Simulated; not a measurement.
Input

```
crystal:
  lattice:
    - [0.0, 2.8671083767, 2.8671083767]
    - [2.8671083767, 0.0, 2.8671083767]
    - [2.8671083767, 2.8671083767, 0.0]
  atoms:
    - { symbol: Ge, position: [0.0, 0.0, 0.0] }
    - { symbol: Se, position: [0.5, 0.5, 0.5] }
kpoints:
  mp_grid: { grid: [8, 8, 8] }
  band_path:
    path:
      - [0.0, 0.0, 0.0]
      - [0.5, 0.0, 0.5]
      - [0.625, 0.25, 0.625]
      - [0.375, 0.375, 0.75]
      - [0.5, 0.5, 0.5]
      - [0.5, 0.25, 0.75]
      - [0.0, 0.0, 0.5]
    npoints: 1
hamiltonian:
  xc: r2scan
scf:
  occupations: { method: fermi_dirac, width: 0.02 }
  n_extra_bands: 8
magnetization:
  noncollinear: true
  spin_orbit: true
output:
  forces: true
  stress: true
  eigenvalues: true
  write_density: true
  write_potential: true
  elf: true
  volumetric_format: npy
```

Below, planes, directions and counts refer to the conventional cell (a = 5.73 Å, b = 5.73 Å, c = 5.73 Å, α = 90.00°, β = 90.00°, γ = 90.00°).

Space group Fm-3m; started from the rocksalt prototype, which need not be the ambient phase; changed on purpose from its base cell (hydrostatic strain +2.0%); computed pressure about −3 GPa in this cell.

Method: DFT, r2SCAN with spin-orbit coupling, plane waves, PAW.

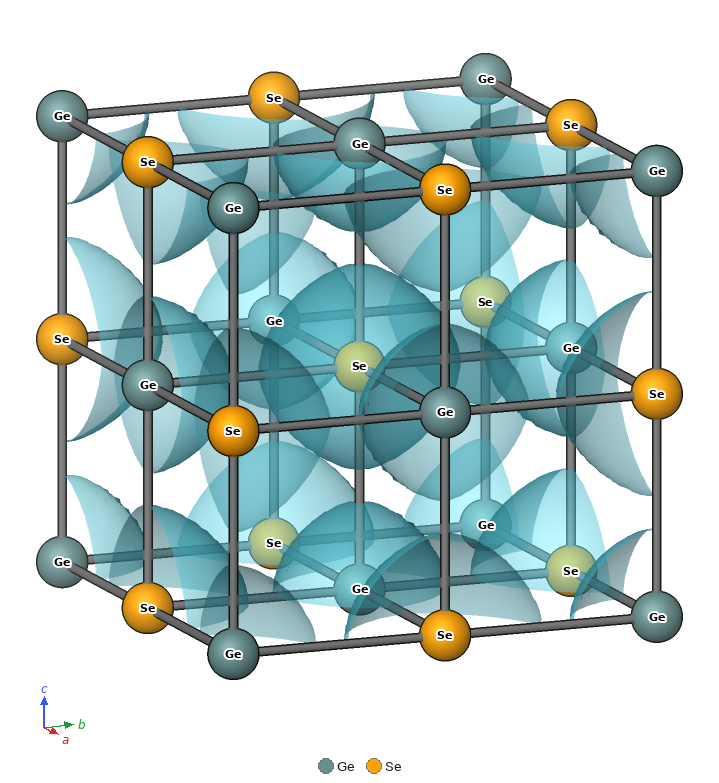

GeSe. Isosurface of the valence pseudo-density at 0.3 e/Å³ (cyan), seen slightly off an axis. Sticks mark near contacts.

How is the density connected at this value?

At this value the density breaks into separate islands; it holds about 85 % of the electrons treated as valence (semicore included). It bridges none of the near contacts. It is pinched off along the sampled Ge–Se (2.87 Å) contacts. On the grid the lowest density along these lines, outside the cores, is 0.25 e/Å³ (Ge–Se, 2.87 Å).

The run behind this (2 atoms in its input) took 14 s of wall time on one NVIDIA H100 GPU, with 2 threads of AMD EPYC 7R13 (Zen 3). The host was shared with other jobs. The program was a development build.
